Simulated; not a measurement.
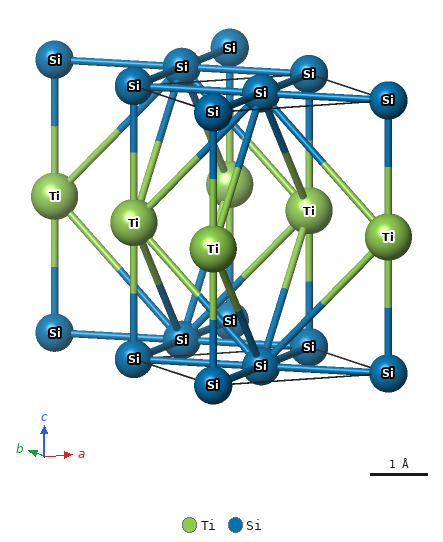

Fig. 1: The input geometry (ball-and-stick view of the cell of the calculation, repeated 1 × 2 × 1, seen slightly off an axis). An atom can appear more than once, as a periodic image.

Run report: TiSi₂, geometry relaxation

The run: geometry relaxation of TiSi₂ (P4/mmm, 3 atoms in the cell). Method and program: DFT PBE, scalar-relativistic, plane waves, PAW, no spin polarisation.

The structure was made by a generator, so it may or may not be a known phase.

### Input file
```yaml
crystal:
  lattice:
    - [3.3897729399, 0.0, 0.0]
    - [0.0, 3.3897729399, 0.0]
    - [0.0, 0.0, 4.868264584]
  atoms:
    - { symbol: Ti, position: [0.0, 0.0, 0.5] }
    - { symbol: Si, position: [0.5, 0.5, 0.0] }
    - { symbol: Si, position: [0.0, 0.0, 0.0] }
basis:
  ecutwfc: 420
kpoints:
  mp_grid: { grid: [14, 14, 10] }
hamiltonian:
  xc: pbe
scf:
  occupations: { method: gaussian, width: 0.1 }
output:
  forces: true
  stress: true
  eigenvalues: true
  write_density: true
  write_potential: true
  elf: true
  volumetric_format: npy
relax:
  adjacent_minimum: "off"
  f_tol: 0.01
  max_steps: 80
  cell: { stress_tol: 0.05 }
```

Machine: 1 thread of Arm Neoverse V1, 24 GiB of memory available, shared host.

Launch command:
```bash
dft run input.yaml --threads 1 --pin off --max-ram 2560MiB --backend cpu --events-out ev --progress --plain --runs-dir out
```

### Output
```
Engine: dft, aarch64-unknown-linux-gnu
Pseudopotentials: kind: paw
Pseudopotential: Ti, paw, valence charge 12, recommended cutoff 420 eV (normal), Ti.paw
Pseudopotential: Si, paw, valence charge 4, recommended cutoff 420 eV (normal), Si.paw
Functional definition: PBE
  parameter kappa = 0.804
  parameter beta = 0.06672455060314922
  exchange = pbe_x(kappa = kappa, mu = beta*pi^2/3)
  correlation = pbe_c(beta = beta)
Crystal: 3 atoms, lattice volume = 55.939 Å³
Basis set: ecut = 420 eV, 1077 PW (Γ), exchange–correlation on 48×48×72 points (8 copies of the dense FFT grid, shifted against one another)
Bands: 14, of which v1, the nominal top of the filled ones, is band 10 counted from 1 (9 counted from 0)
Symmetry: 16 space group operations
Space group: P4/mmm (ITA 123), of the structure as read, at distance tolerance 3.8e-5 Å
k-points: 216 of 1960
Non-local potential: Ti, projectors of the file, l = 0: 3, l = 1: 2, l = 2: 3, l = 3: 1
Non-local potential: Si, projectors of the file, l = 0: 2, l = 1: 2, l = 2: 2
PAW form: soft (Blöchl's): semilocal exchange-correlation on the pseudo side does not see the compensation charge
PAW one-centre angular grid: Ti, 590 points (default); XC on 64 Gauss nodes
PAW one-centre angular grid: Si, 110 points (default); XC on 64 Gauss nodes
Initial density: superposition of atomic densities (neutral atoms: chi_scale 0, normalization atom), corrected by the library's trained network
Initial wavefunctions: pseudopotential atomic-orbital guess
Functional: x = pbe(κ = 0.804, μ = 0.2195149727645171), c = pbe(β = 0.06672455060314922)
SCF iter   1: F=—  HF=-3769.592894 eV  |F-HF|=—  |Δ(HF+E_count)|=         —  Δρ=7.53e-3  dr2=4.50e-2  ethr=1.77e-3  ⟨swp⟩=5.1  Hψ=16918  notcnv=0
preconditioner: auto → Kerker (q_TF=auto, 2.298 Å⁻¹)  [metal: Δε(μ)=0.014 eV  Ē_g=5.362 eV  σ=0.100 eV  W_gap=0.08  n_scr=14 (ndim 8)  ℏωp=17.2 eV  f_vac=0.000  D(μ)=2.94/eV (n_scr^D=28)]
SCF iter   2: F=—  HF=-3769.588379 eV  |F-HF|=—  |Δ(HF+E_count)|=   4.52e-3  Δρ=4.00e-3  dr2=1.37e-2  ethr=2.25e-4  ⟨swp⟩=1.0  Hψ=4754  notcnv=0
SCF iter   3: F=—  HF=-3769.586933 eV  |F-HF|=—  |Δ(HF+E_count)|=   1.45e-3  Δρ=6.72e-4  dr2=3.17e-4  ethr=6.86e-5  ⟨swp⟩=1.8  Hψ=3523  notcnv=0
SCF iter   4: F=—  HF=-3769.586902 eV  |F-HF|=—  |Δ(HF+E_count)|=   3.07e-5  Δρ=1.87e-4  dr2=3.99e-5  ethr=1.58e-6  ⟨swp⟩=2.4  Hψ=3923  notcnv=0
SCF iter   5: F=—  HF=-3769.586841 eV  |F-HF|=—  |Δ(HF+E_count)|=   6.12e-5  Δρ=5.42e-5  dr2=1.87e-6  ethr=2.00e-7  ⟨swp⟩=2.2  Hψ=4043  notcnv=0
SCF iter   6: F=-3769.586841 eV  HF=-3769.586841 eV  |F-HF|=6.61e-9  |Δ(HF+E_count)|=   2.97e-7  Δρ=9.50e-6  dr2=5.13e-8  ethr=5.00e-10  ⟨swp⟩=6.5  Hψ=17763  notcnv=0
the search or the solves at the SCF's close seem to have found levels that the self-consistency loop had missed (the run counts 1). By its estimate they hold under 1e-12 electrons; where the run keeps them, the occupations were computed again with them
SCF 1 converged in 6 iterations: F = -3769.586841 eV  dr2 = 5.13e-8
  greatest PAW one-centre occupation: 0.999 electrons in one spin orbital (limit 2), on the Ti atom at site 0 (counted from 0), in its partial waves of l = 0
relax step   1: F+E_penalty+E_count = -3769.58684130 eV  Δ(F+E_penalty+E_count) = +0.000e0 eV  max|allowed force component| = 2.677e-28 eV/Å  Δτ_max = 0.0000 Å  P = +0.006 GPa  Ω = 55.939 Å³  (6 SCF iters, dr2 threshold 1.00e-7 eV, accepted)
Crystal: 3 atoms, lattice volume = 55.925 Å³
Basis set: ecut = 420 eV, 1069 PW (Γ), exchange–correlation on 48×48×72 points (8 copies of the dense FFT grid, shifted against one another)
Initial density: handed on by an earlier stage of this run
Initial wavefunctions: those handed on with the density
iter 1 solved again at ethr=1.12e-6 eV; its pass at ethr=3.10e-3 eV (dr2=2.24e-4 eV) is discarded
SCF iter   1: F=—  HF=-3769.587801 eV  |F-HF|=—  |Δ(HF+E_count)|=         —  Δρ=6.44e-4  dr2=3.01e-4  ethr=1.12e-6  ⟨swp⟩=2.0  Hψ=18964  notcnv=0
preconditioner: auto → Kerker (q_TF=auto, 2.299 Å⁻¹)  [metal: Δε(μ)=0.001 eV  Ē_g=5.302 eV  σ=0.100 eV  W_gap=0.00  n_scr=14 (ndim 8)  ℏωp=17.2 eV  f_vac=0.000  D(μ)=3.00/eV (n_scr^D=28)]
SCF iter   2: F=—  HF=-3769.587733 eV  |F-HF|=—  |Δ(HF+E_count)|=   6.74e-5  Δρ=3.24e-4  dr2=8.36e-5  ethr=1.12e-6  ⟨swp⟩=1.1  Hψ=3088  notcnv=0
SCF iter   3: F=—  HF=-3769.587649 eV  |F-HF|=—  |Δ(HF+E_count)|=   8.41e-5  Δρ=5.86e-5  dr2=3.40e-6  ethr=4.18e-7  ⟨swp⟩=2.2  Hψ=4027  notcnv=0
SCF iter   4: F=—  HF=-3769.587648 eV  |F-HF|=—  |Δ(HF+E_count)|=   7.02e-7  Δρ=1.81e-5  dr2=3.18e-7  ethr=1.70e-8  ⟨swp⟩=2.4  Hψ=4067  notcnv=0
iter 5 did not close the SCF: its close was put off for the readings that it lacked (scf_convergence_deferred on its scf_iter line)
SCF iter   5: F=-3769.587648 eV  HF=-3769.587648 eV  |F-HF|=1.34e-8  |Δ(HF+E_count)|=   8.87e-9  Δρ=5.86e-6  dr2=2.29e-8  ethr=1.59e-9  ⟨swp⟩=2.1  Hψ=3904  notcnv=0
SCF iter   6: F=-3769.587648 eV  HF=-3769.587648 eV  |F-HF|=1.45e-10  |Δ(HF+E_count)|=   3.34e-9  Δρ=1.59e-6  dr2=1.53e-9  ethr=1.15e-10  ⟨swp⟩=4.9  Hψ=15854  notcnv=0
SCF 2 converged in 6 iterations: F = -3769.587648 eV  dr2 = 1.53e-9
relax step   2: F+E_penalty+E_count = -3769.58764833 eV  Δ(F+E_penalty+E_count) = -8.070e-4 eV  max|allowed force component| = 5.045e-30 eV/Å  Δτ_max = 0.0000 Å  P = +0.014 GPa  Ω = 55.925 Å³  energy of the carried Pulay correction = +1.571e-6 eV  (6 SCF iters, dr2 threshold 3.00e-7 eV, accepted)
Crystal: 3 atoms, lattice volume = 55.931 Å³
iter 1 solved again at ethr=2.13e-7 eV; its pass at ethr=3.10e-3 eV (dr2=4.26e-5 eV) is discarded
SCF iter   1: F=—  HF=-3769.587808 eV  |F-HF|=—  |Δ(HF+E_count)|=         —  Δρ=2.84e-4  dr2=5.77e-5  ethr=2.13e-7  ⟨swp⟩=2.0  Hψ=18844  notcnv=0
preconditioner: auto → Kerker (q_TF=auto, 2.299 Å⁻¹)  [metal: Δε(μ)=0.002 eV  Ē_g=5.299 eV  σ=0.100 eV  W_gap=0.01  n_scr=14 (ndim 8)  ℏωp=17.2 eV  f_vac=0.000  D(μ)=2.98/eV (n_scr^D=28)]
SCF iter   2: F=—  HF=-3769.587737 eV  |F-HF|=—  |Δ(HF+E_count)|=   7.08e-5  Δρ=1.43e-4  dr2=1.58e-5  ethr=2.13e-7  ⟨swp⟩=1.2  Hψ=3115  notcnv=0
SCF iter   3: F=—  HF=-3769.587732 eV  |F-HF|=—  |Δ(HF+E_count)|=   4.73e-6  Δρ=2.52e-5  dr2=6.09e-7  ethr=7.90e-8  ⟨swp⟩=2.2  Hψ=4009  notcnv=0
iter 4 did not close the SCF: its close was put off for the readings that it lacked (scf_convergence_deferred on its scf_iter line)
SCF iter   4: F=-3769.587732 eV  HF=-3769.587732 eV  |F-HF|=2.13e-8  |Δ(HF+E_count)|=   1.27e-7  Δρ=7.60e-6  dr2=5.77e-8  ethr=3.04e-9  ⟨swp⟩=2.4  Hψ=4085  notcnv=0
iter 5 did not close the SCF: its close was put off for the readings that it lacked (scf_convergence_deferred on its scf_iter line)
SCF iter   5: F=-3769.587732 eV  HF=-3769.587732 eV  |F-HF|=2.45e-9  |Δ(HF+E_count)|=   1.64e-9  Δρ=2.45e-6  dr2=3.98e-9  ethr=2.89e-10  ⟨swp⟩=2.2  Hψ=3861  notcnv=0
SCF iter   6: F=-3769.587732 eV  HF=-3769.587732 eV  |F-HF|=1.27e-11  |Δ(HF+E_count)|=  6.35e-10  Δρ=6.72e-7  dr2=2.95e-10  ethr=1.99e-11  ⟨swp⟩=4.3  Hψ=15107  notcnv=0
SCF 3 converged in 6 iterations: F = -3769.587732 eV  dr2 = 2.95e-10
relax step   3: F+E_penalty+E_count = -3769.58773206 eV  Δ(F+E_penalty+E_count) = -8.373e-5 eV  max|allowed force component| = 3.287e-31 eV/Å  Δτ_max = 0.0000 Å  P = +0.000 GPa  Ω = 55.931 Å³  energy of the carried Pulay correction = +8.284e-7 eV  (6 SCF iters, dr2 threshold 1.63e-7 eV, accepted)
Initial wavefunctions: pseudopotential atomic-orbital guess (no wavefunctions were taken with the density)
iter 1 solved again at ethr=4.24e-7 eV; its pass at ethr=3.10e-3 eV (dr2=8.47e-5 eV) is discarded
SCF iter   1: F=—  HF=-3769.587789 eV  |F-HF|=—  |Δ(HF+E_count)|=         —  Δρ=2.35e-5  dr2=8.63e-9  ethr=4.24e-7  ⟨swp⟩=2.7  Hψ=24760  notcnv=0
eigensolver tolerance schedule: the retry pair's looser diagonalisation over-reported the residual by 9822.56 of it (diagonalisation noise at an unbounded share of the residual, at the tolerance the schedule requests for it); recorded, not acted on — ethr = c·dr2/N_el stays at c = 1.0e-1
preconditioner: auto → Kerker (q_TF=auto, 2.299 Å⁻¹)  [metal: Δε(μ)=0.002 eV  Ē_g=5.300 eV  σ=0.100 eV  W_gap=0.01  n_scr=14 (ndim 8)  ℏωp=17.2 eV  f_vac=0.000  D(μ)=2.99/eV (n_scr^D=28)]
SCF iter   2: F=—  HF=-3769.587731 eV  |F-HF|=—  |Δ(HF+E_count)|=   5.79e-5  Δρ=1.19e-5  dr2=2.05e-9  ethr=4.31e-11  ⟨swp⟩=2.4  Hψ=5449  notcnv=0
SCF iter   3: F=—  HF=-3769.587732 eV  |F-HF|=—  |Δ(HF+E_count)|=   3.60e-7  Δρ=2.11e-6  dr2=1.05e-10  ethr=1.02e-11  ⟨swp⟩=1.2  Hψ=3238  notcnv=0
iter 4 did not close the SCF: its close was put off for the readings that it lacked (scf_convergence_deferred on its scf_iter line)
SCF iter   4: F=-3769.587732 eV  HF=-3769.587732 eV  |F-HF|=2.73e-12  |Δ(HF+E_count)|=   1.14e-8  Δρ=1.45e-7  dr2=1.28e-11  ethr=1.00e-12  ⟨swp⟩=1.0  Hψ=3024  notcnv=0
iter 5 did not close the SCF: its close was put off for the readings that it lacked (scf_convergence_deferred on its scf_iter line)
SCF iter   5: F=-3769.587732 eV  HF=-3769.587732 eV  |F-HF|=9.09e-13  |Δ(HF+E_count)|=  4.09e-12  Δρ=6.90e-8  dr2=3.77e-12  ethr=1.00e-12  ⟨swp⟩=1.0  Hψ=3024  notcnv=0
iter 6 did not close the SCF: its close was put off for the readings that it lacked (scf_convergence_deferred on its scf_iter line)
SCF iter   6: F=-3769.587732 eV  HF=-3769.587732 eV  |F-HF|=0.00e0  |Δ(HF+E_count)|=  9.09e-13  Δρ=7.87e-9  dr2=6.51e-14  ethr=1.00e-12  ⟨swp⟩=1.0  Hψ=3024  notcnv=0
iter 7 did not close the SCF: its close was put off for the readings that it lacked (scf_convergence_deferred on its scf_iter line)
SCF iter   7: F=-3769.587732 eV  HF=-3769.587732 eV  |F-HF|=9.09e-13  |Δ(HF+E_count)|=    0.00e0  Δρ=3.33e-9  dr2=7.98e-15  ethr=1.00e-12  ⟨swp⟩=1.0  Hψ=3024  notcnv=0
SCF iter   8: F=-3769.587732 eV  HF=-3769.587732 eV  |F-HF|=9.09e-13  |Δ(HF+E_count)|=    0.00e0  Δρ=1.45e-9  dr2=1.18e-15  ethr=1.00e-12  ⟨swp⟩=2.0  Hψ=8830  notcnv=0
SCF 4 converged in 8 iterations: F = -3769.587732 eV  dr2 = 1.18e-15
relax step   4: F+E_penalty+E_count = -3769.58773170 eV  Δ(F+E_penalty+E_count) = +3.614e-7 eV  max|allowed force component| = 4.602e-31 eV/Å  Δτ_max = 0.0000 Å  P = +0.000 GPa  Ω = 55.931 Å³  stress off target by 4.54e-3 GPa  SCF on the basis re-selected at this cell (its energy is not comparable with the rows above)  (8 SCF iters)
```

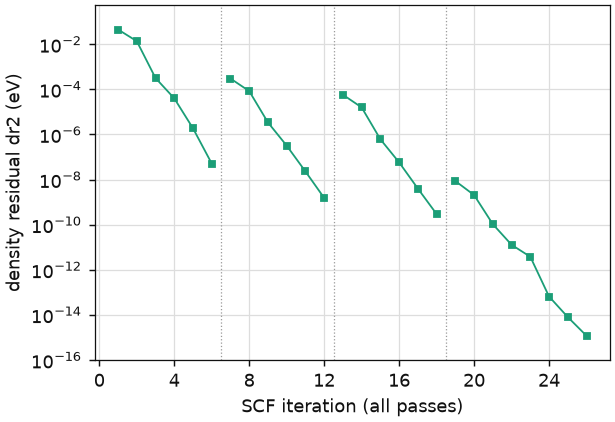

Fig. 2: Convergence of the self-consistent field: density residual dr2 against the SCF iteration. The dotted lines part the SCF passes of the relaxation: geometry steps, rejected trials and re-solves on a re-selected basis. The passes take 6, 6, 6 and 8 iterations.

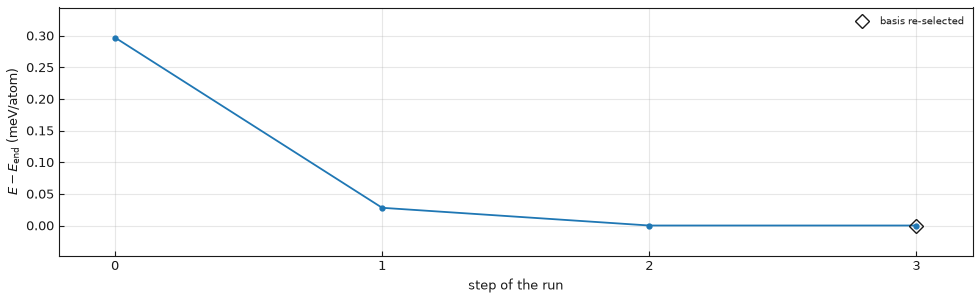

Fig. 3: Progress of the relaxation, step by step (the first geometry is step 0 here and step 1 in the log). Over 2 geometry steps the energy falls by 0.3 meV per atom. All forces vanish by symmetry, so only the cell relaxes. Pressure: 0.01 GPa at the start and 0.00 GPa at the end. The atoms keep their places relative to the cell (all moves are under 0.005 Å). Among the contacts that change: Ti1–Si3 2.434 → 2.424 Å, Si2–Si3 2.397 → 2.402 Å. The space group stays P4/mmm (No. 123). A last SCF at the same geometry on a re-selected plane-wave basis shifts the energy by next to nothing (0.0 meV per atom). (Atoms are counted from 1 in the order of the input.)

```
basis re-selected at this cell: Δ(F+E_penalty+E_count) = +3.614e-7 eV, ΔP = -0.000 GPa vs the last step (what re-selecting the basis moved, of the pressure what is left beyond the Pulay correction that the steps carried, after the strain that the cell walked since its last selection, with what the two solves' SCF thresholds leave and, on support functions, any second-order correction that the steps lacked; it is no measure of the basis error at this ecutwfc). This SCF's stress stands 4.54e-3 GPa from its target on what of the cell is left free (relax.cell.stress_tol is 5.00e-2 GPa) and its largest allowed force component is 4.60e-31 eV/Å (relax.f_tol is 1.00e-2 eV/Å): within both
SCF converged after 8 iterations
Free energy (F): -3769.587732 eV
Harris-Foulkes:  -3769.587732 eV  (|F-HF|=9.09e-13)
Internal energy: -3769.572806 eV  (E = F + TS)
E sigma→0 (E₀):  -3769.580269 eV
Entropy (-TS):   -0.014926 eV (-4.975 meV/atom)
Fermi energy:    8.985360 eV
--- Per-component energies (eV) ---
  E_band       = -185.002168
  E_kinetic    = 352.845947
  E_local      = -1188.068181  (includes V_loc(G=0)·N_el)
  E_nonlocal   = 62.247442
  E_hartree    = 489.641217
  E_xc         = -207.625915
  E_vxc        = -215.074717  (∫ρ·V_xc dr)
  E_paw        = -2073.373000  (= ΣΔE_a)
  E_vpaw       = -176.235225  (= ΣTr[D̂ρ^β])
  E_aug_tail   = 0.000132  (compensation charges beyond the density's cutoff)
  E_ewald      = -1205.240448
  E_smearing   = -0.014926  (= −TS)
  E_closure    = -0.000000  (closes the sum)
  Σ components = -3769.587732   (vs F -3769.587732, Δ=0.00e0)
--- Forces (eV/Å), atoms counted from 1 ---
  atom   1  Ti     0.00000000     0.00000000     0.00000000
  atom   2  Si     0.00000000    -0.00000000     0.00000000
  atom   3  Si     0.00000000     0.00000000     0.00000000
  max |Σ_I F_I| component: 1.68e-30 eV/Å
--- Stress (GPa, compression-positive) ---
       -0.001741       0.000000      -0.000000
        0.000000      -0.001741      -0.000000
       -0.000000      -0.000000       0.004541
  P = ⅓ Tr σ = 0.0004 GPa (0.004 kbar)
--- Band table (eV; the first three rows and the last of 216) ---
  k-point 0: bands = ["-48.2323", "-24.5092", "-24.5092", "-24.4314", "-3.3100", "5.0714", "6.6794", "7.5715", "7.5715", "8.3752", "8.5027", "9.8122", "9.8122", "10.6198"]
  k-point 1: bands = ["-48.2323", "-24.5092", "-24.5092", "-24.4318", "-3.2819", "4.7457", "6.8264", "7.5128", "7.5128", "8.3960", "8.8317", "9.9333", "9.9333", "10.6218"]
  k-point 2: bands = ["-48.2323", "-24.5092", "-24.5092", "-24.4331", "-3.2057", "4.1257", "7.0737", "7.3782", "7.3782", "8.4526", "9.5796", "10.2436", "10.2436", "10.6271"]
  k-point 215: bands = ["-48.2213", "-24.5736", "-24.5736", "-24.4207", "2.7177", "2.8185", "3.1134", "3.1134", "6.6852", "7.1182", "10.2425", "10.2425", "10.3180", "10.3180"]
--- Relaxed structure (3 steps of the walk, 3 accepted, 1 SCFs on fresh bases) ---
  F+E_penalty+E_count = -3769.58773170 eV   max|allowed force component| = 4.602e-31 eV/Å   (the final SCF, on the basis selected at the relaxed cell)
  cell:  # Å, volume = 55.9311 Å³
    - [3.3962613224112155, -1.707022703393218e-34, -1.2589292437524985e-33]
    - [-1.707022703393218e-34, 3.3962613224112155, 0.0]
    - [-1.8080268973127726e-33, 0.0, 4.848991906565063]
  atoms:
    - { symbol: Ti, position: [-4.968954990262764e-34, -2.3060652060072256e-37, 0.5] }
    - { symbol: Si, position: [0.49999999999999994, 0.49999999999999994, 3.219475388083959e-39] }
    - { symbol: Si, position: [2.7515259145796664e-34, -2.3060652060072256e-37, -1.6097376940517406e-39] }
```

### Trajectory as extended XYZ (Å, eV, eV/Å), 4 frames, from step=1 to step=4
```
3
Lattice="3.3898 0.0000 0.0000 0.0000 3.3898 0.0000 0.0000 0.0000 4.8683" Properties=species:S:1:pos:R:3:forces:R:3 step=1 energy=-3769.58684 pressure_GPa=0.01
Ti    0.0000    0.0000    2.4341    0.0000   0.0000   0.0000
Si    1.6949    1.6949    0.0000    0.0000   0.0000   0.0000
Si    0.0000    0.0000    0.0000    0.0000   0.0000   0.0000
3
Lattice="3.3941 0.0000 0.0000 0.0000 3.3941 0.0000 0.0000 0.0000 4.8547" Properties=species:S:1:pos:R:3:forces:R:3 step=2 energy=-3769.58765 pressure_GPa=0.01
Ti    0.0000    0.0000    2.4274    0.0000   0.0000   0.0000
Si    1.6970    1.6970    0.0000    0.0000   0.0000   0.0000
Si    0.0000    0.0000    0.0000    0.0000   0.0000   0.0000
3
Lattice="3.3963 0.0000 0.0000 0.0000 3.3963 0.0000 0.0000 0.0000 4.8490" Properties=species:S:1:pos:R:3:forces:R:3 step=3 energy=-3769.58773 pressure_GPa=0.00
Ti    0.0000    0.0000    2.4245    0.0000   0.0000   0.0000
Si    1.6981    1.6981    0.0000    0.0000   0.0000   0.0000
Si    0.0000    0.0000    0.0000    0.0000   0.0000   0.0000
3
Lattice="3.3963 0.0000 0.0000 0.0000 3.3963 0.0000 0.0000 0.0000 4.8490" Properties=species:S:1:pos:R:3:forces:R:3 step=4 energy=-3769.58773 pressure_GPa=0.00
Ti    0.0000    0.0000    2.4245    0.0000   0.0000   0.0000
Si    1.6981    1.6981    0.0000    0.0000   0.0000   0.0000
Si    0.0000    0.0000    0.0000    0.0000   0.0000   0.0000
```

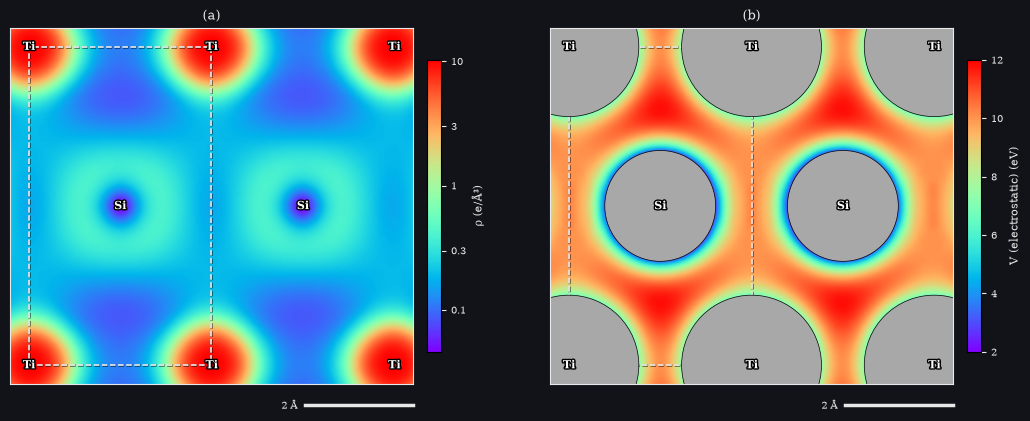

Fig. 4: (a) valence pseudo-density; (b) electrostatic potential (local pseudopotential plus Hartree) felt by an electron on the (101) plane of the conventional cell. Grey discs, where drawn, cover atomic cores. Away from the nuclei the density in this plane falls to 0.08 e/Å³ at its lowest. Outside the cores the potential energy rises away from the atoms and is highest about 1.8 Å from the nearest atoms; outside the discs it spans about 9 eV, and its zero is arbitrary. In a PAW calculation such maps are meaningful between the atoms, not at the nuclei.

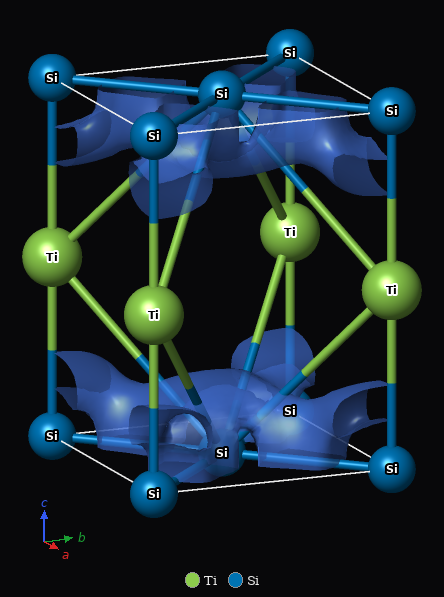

Fig. 5: Isosurface of the ELF at 0.65 (blue), seen slightly off an axis. Only the valence region is drawn (cores and ρ < 0.01 e/Å³ removed). Sticks mark near contacts. The outline is the cell set on symmetry axes. The ELF exceeds this value in sheets that run through the cell in two directions, counted in one cell of 3 atoms.  Values along some short contacts: Ti–Si (2.42 Å): the ELF is about 0.55 at the midpoint.

### Summary

```json
{"quantity": "outcome", "value": "converged"}
{"quantity": "space group (tolerance 0.01 Å)", "value": "P4/mmm (123)"}
{"quantity": "electrons treated", "value": "20"}
{"quantity": "free energy", "value": "−3769.5877 eV"}
{"quantity": "Fermi energy", "value": "8.985 eV"}
{"quantity": "gap on the k-point mesh", "value": "none (metallic)"}
{"quantity": "pressure", "value": "0.00 GPa"}
{"quantity": "final volume", "value": "55.93 Å³"}
{"quantity": "largest force (length of the vector) at the end", "value": "under 0.001 eV/Å"}
{"quantity": "final cell", "value": "a = 3.396 Å, b = 3.396 Å, c = 4.849 Å, α = 90.00°, β = 90.00°, γ = 90.00°"}
{"quantity": "wall time", "value": "41 s"}
{"quantity": "peak memory", "value": "0.45 GiB"}
```
